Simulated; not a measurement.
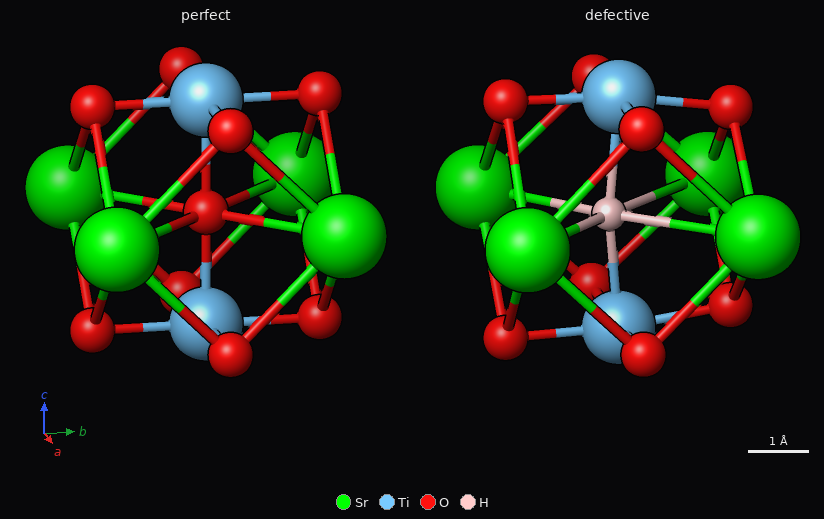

Left: perfect SrTiO₃. Right: the same region with one point defect, after relaxing the atoms in a supercell of 40 sites. The picture is a ball-and-stick view of the atoms within 3.8 Å of one point, seen slightly off an axis.

These are results of DFT, PBEsol, PAW, plane waves, not measurements. Set-up: plane-wave cutoff 420 eV; k-point mesh 1 × 1 × 1; mesh shifted by (0.25, 0.25, 0.25); collinear spin. Fermi-Dirac smearing of 0.01 eV. A uniform background neutralises the charged cell. The axes drawn are those of the host's conventional cell.

Which defect is it?

Answer. An oxygen atom is replaced by hydrogen.

The charge state of the cell is −1.

What does the relaxation do around it?

Answer. In the host the O atom has 2 Ti at 1.95 Å; the H atom ends with 2 Ti at 2.02 Å. Of the host's atoms, an oxygen atom moves furthest from its site, by 0.23 Å. The H atom itself moves about 0.19 Å from where it was put, the exact value depending on how a shift of the host is counted. The cell's net moment is 2.00 μB.

Limits of the set-up: the periodic images lie only 7.8 Å apart, so the values are limited by the cell's size; the cell is charged, on a uniform background, and energies carry no finite-size correction.

Cost: the PBEsol relaxation behind this (40 atoms in its input) took 21 s on one NVIDIA GB200 GPU, with 8 threads of Arm Neoverse V2. Launch command: `dft run in.yaml --threads 8 --pin off --max-ram 118750MiB --runs-dir r --events-out ev --progress --plain --backend cuda --devices 0, --max-vram 170GiB`. The machine was shared, and the program was a development build.
